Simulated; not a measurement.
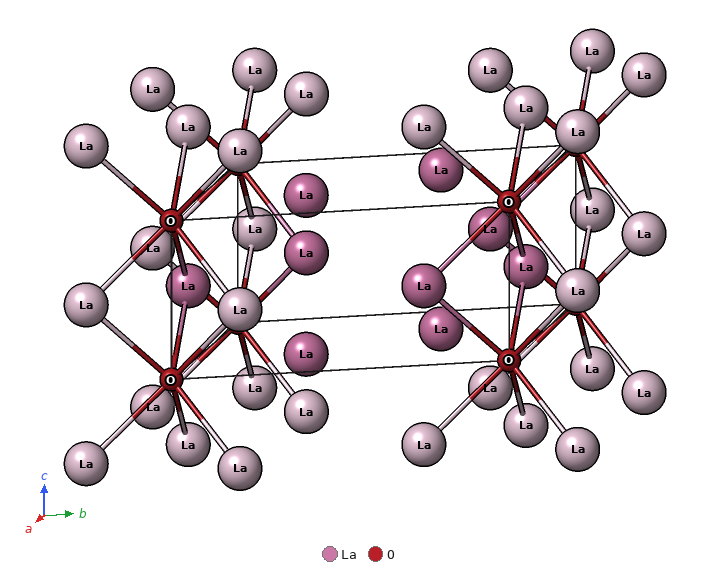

An orthographic ball-and-stick view of the structure, slightly off an axis. The frame is the conventional unit cell; atoms at its boundary are shown with their periodic copies. The bonded neighbours beyond the faces are included, in fainter colours. Cell: a = 7.79 Å, b = 7.79 Å, c = 3.50 Å, α = 90.00°, β = 90.00°, γ = 120.00°.

The structure was taken from a structure type filled with these elements by a generator (whether the compound takes this form wasn't checked). Earlier steps of the study, as a rule a relaxation of our own, may have changed the cell and positions, so they can lie some per cent off the listed ones. It was run through an electronic-structure code as a DFT input.

Q: Summary of the structure:

A: Formula: La$_{5}$O. Space group: P-62m (No. 189). Lattice: primitive hexagonal. Atoms per cell: 6 (5 La, 1 O). O is linked to six La in a trigonal prismatic arrangement at about 2.6 Å. La takes two kinds of site: 3g with two O in a bent arrangement at about 2.6 Å; 2c with no bonds drawn. The bonds build La3O chains along [001]; some La atoms get no bond from the drawing's distance rule.

Level of theory and settings: DFT PBE, scalar-relativistic, plane waves, PAW, 420 eV cutoff, a 6×6×12 mesh of k-points, Gaussian smearing of 0.1 eV, no spin polarisation.

Q: Is it conducting or gapped at this level?

A: No gap: in this calculation bands cross the Fermi level.

Q: State the Bader charges by element.

A: La -0.18 to +0.58 e; O -1.38 e.

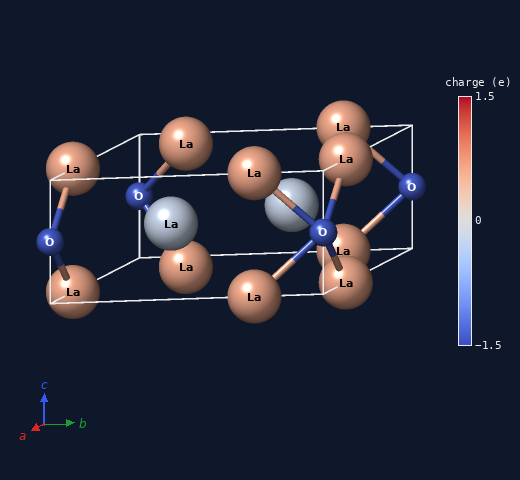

The atoms coloured by those charges. The run's cell of 6 atoms is drawn, so axes and origin can differ from the first picture.

Q: Does this geometry sit at a stationary point of the energy?

A: Yes. All forces vanish to within 0.01 eV/Å. The pressure is 0.0 GPa, close to zero.

Cost: the PBE single point behind this (6 atoms in its input) took 6 min on one thread of Intel Xeon at 2.5 GHz (Skylake/Cascade Lake), with a peak memory of 0.89 GiB. The command was `dft run input.yaml --threads 1 --pin off --max-ram 2560MiB --backend cpu --events-out ev --progress --plain --runs-dir out`. The host was shared, so the time is rough. The program was a development build.
